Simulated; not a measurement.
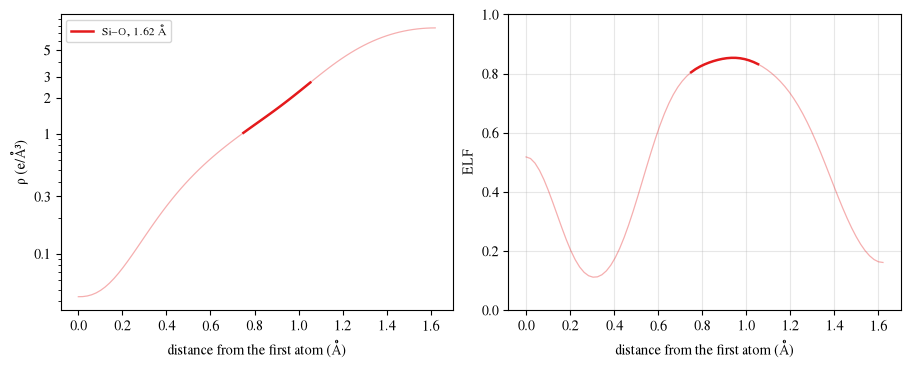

SiO2. Valence charge density (pseudo) and ELF along straight lines between neighbouring atoms. Thin, pale parts lie inside the atomic spheres.

Space group P4₁22; a structure generated by program, which may or may not match a known phase; not relaxed (largest force 0.4 eV/Å); computed pressure about −5 GPa in this cell.

Theory: DFT r2SCAN, scalar-relativistic, plane waves, PAW.

In a PAW calculation such maps are meaningful between the atoms, not at the nuclei.

> What can be read from the curves?

Si–O (1.62 Å): the density is about 1.2 e/Å³ at the midpoint; the ELF peaks at about 0.85 between the atoms; a shared but strongly polarised pair.

Run time: the r2SCAN single point behind this (12 atoms in its input) took 4.5 min on one thread of Arm Neoverse V1, with a peak memory of 1.1 GiB. The host was shared with other jobs. The program was a development build.
